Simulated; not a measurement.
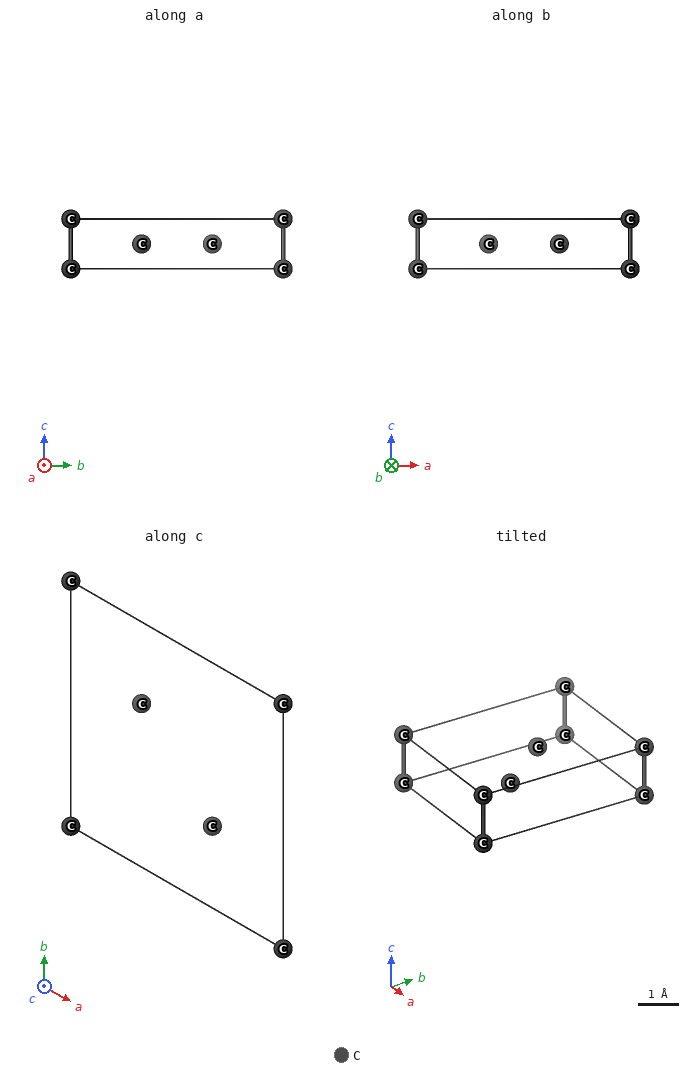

The image is a ball-and-stick drawing of a crystal, viewed along the a axis, along the b axis, along the c axis and slightly off an axis. Lines trace the edges of the conventional unit cell.

Lattice parameters: a = 6.138 Å, b = 6.138 Å, c = 1.249 Å, α = 90.00°, β = 90.00°, γ = 120.00°. Put a along x and b in the xy plane.

**Give the atomic positions as a POSCAR file.**

```
C
1.0
     6.138    0.000    0.000
    -3.069    5.316    0.000
     0.000    0.000    1.249
C
3
Direct
  0.0000 0.0000 0.0000
  0.3333 0.6667 0.5000
  0.6667 0.3333 0.5000
```

The model was built from a structure type filled with this element by a generator (whether the element takes this form wasn't checked). Earlier steps of the study may have refined or changed the cell and positions. It went into a calculation with the program.

At this level of theory the cell isn't at rest (compressed, at 15 GPa), so its distances can differ from those at equilibrium, the more so the softer the solid.

Run time: the PBE equation of state behind this (3 atoms in its input) took 5.2 s (wall time) on one thread of Intel Xeon Platinum 8259CL (Skylake/Cascade Lake). The host was shared, so the time is rough. The program was a development build.
